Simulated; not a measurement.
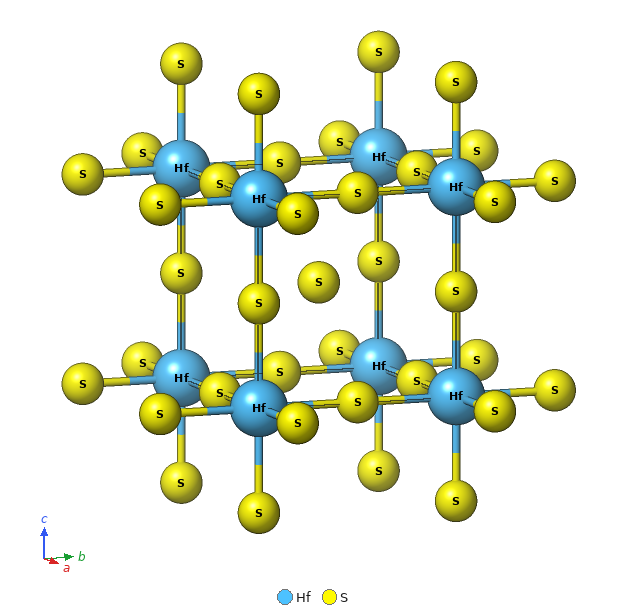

This ball-and-stick model is shown slightly off an axis. The wireframe shows the conventional unit cell. Outside the box, the atoms bonded to those within are drawn. Cell: a = 4.92 Å, b = 4.92 Å, c = 4.92 Å, α = 90.00°, β = 90.00°, γ = 90.00°.

The model was built from a structure type filled with these elements by a generator (whether the compound takes this form wasn't checked). Earlier steps of the study, as a rule a relaxation of our own, may have changed the cell and positions, so they can lie some per cent off the listed ones. An electronic-structure calculation with the program was run on it.

Characterise what is shown.

Answer. The solid is HfS4. Its lattice is primitive cubic, its space group Pm-3m (No. 221). One cell contains 1 Hf, 4 S, 5 atoms in all. Each Hf atom is coordinated by six S in an octahedral arrangement at about 2.5 Å. S takes two kinds of site: 3d with two Hf in a linear arrangement at about 2.5 Å; 1b with no bonds drawn. The bonds build a three-dimensional framework; some S atoms get no bond from the drawing's distance rule.

Computational set-up: DFT PBE, scalar-relativistic, plane waves, PAW, a kinetic-energy cutoff of 420 eV, 8×8×8 k-mesh, Gaussian smearing of 0.1 eV, no spin polarisation.

Metal or not?

Answer. No gap: in this calculation bands cross the Fermi level.

How are the electrons shared out in a Bader analysis?

Answer. Hf +2.12 e; S -0.69 to -0.06 e.

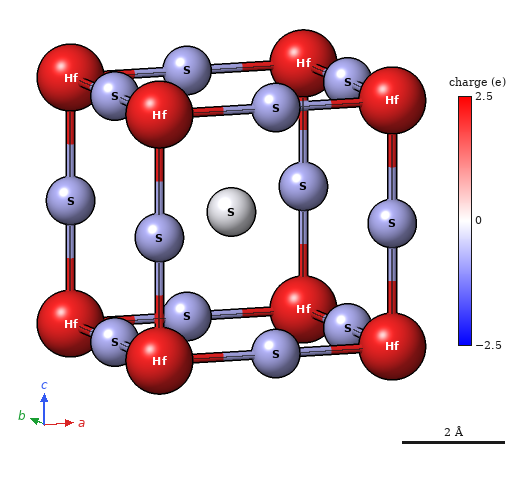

The atoms coloured by those charges. The run's cell of 5 atoms is drawn.

Is this an equilibrium geometry for the method given?

Answer. Yes. All forces vanish to within 0.01 eV/Å. The pressure is 0.0 GPa, close to zero.

The PBE single point behind this (5 atoms in its input) took 1.8 min (wall time) on one thread of Intel Xeon Platinum 8259CL (Skylake/Cascade Lake), with a peak memory of 0.56 GiB. Launch command: `dft run input.yaml --threads 1 --pin off --max-ram 2560MiB --backend cpu --events-out ev --progress --plain --runs-dir out`. The host was shared, so the time is rough. The program was a development build.
